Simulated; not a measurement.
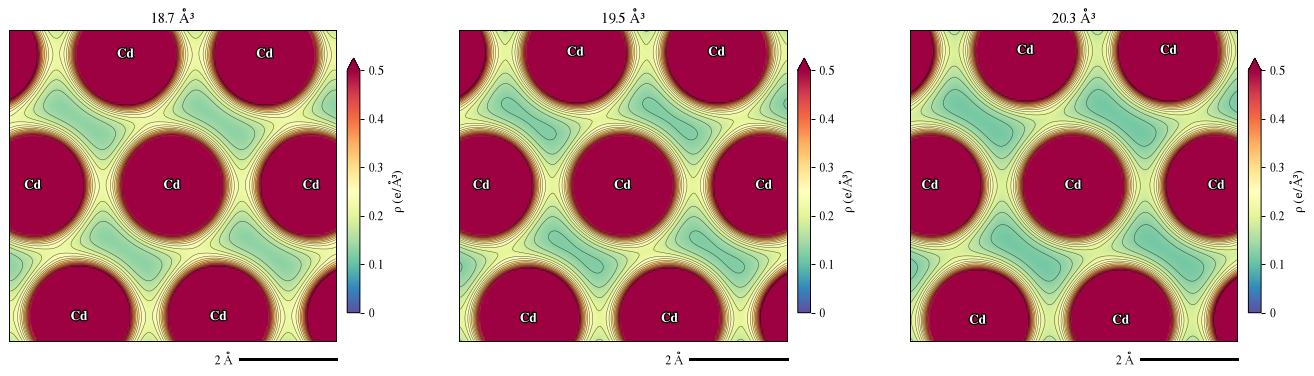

Cd. The valence charge density (pseudo) of cells scaled evenly to different volumes (given per atom above each panel), on the (010) plane of each (indices in the axes of the cell below), at one length scale and on one colour scale.

A generated structure, not necessarily the stable one.

Computed with DFT, LDA (PW92), plane waves (420 eV) with PAW, scalar-relativistic.

Core electrons are frozen (PAW), and the valence fields are smoothed inside the atomic spheres.

The largest cell:

```xyz
1
Lattice="-1.7638 1.7638 1.7638 1.7638 -1.7638 1.7638 1.7638 1.7638 -1.7638" Properties=species:S:1:pos:R:3 pbc="T T T"
Cd    0.0000    0.0000    0.0000
```

| volume (Å³/atom) | Cd–Cd contact in the plane (Å) | ρ at its midpoint (e/Å³) | 
| --- | --- | --- |
| 18.70 | 2.896 | 0.219 | 
| 19.51 | 2.937 | 0.204 | 
| 20.32 | 2.978 | 0.190 | 
| 21.13 | 3.017 | ? | 
| 21.95 | 3.055 | 0.168 | 

What values belong in the row with question marks?

Answer. Over the known rows ln ρ falls by 1.67 per Å of Cd–Cd distance (a least-squares line), which gives 0.179 e/Å³ at 3.017 Å; the calculation gives 0.179 e/Å³.

Run times: 5 timed runs behind this needed 1.2 to 2.4 s of wall time each (median 1.4 s), on 2 threads of AMD EPYC 7R13 (Zen 3). The hosts were shared, and the program was a development build.
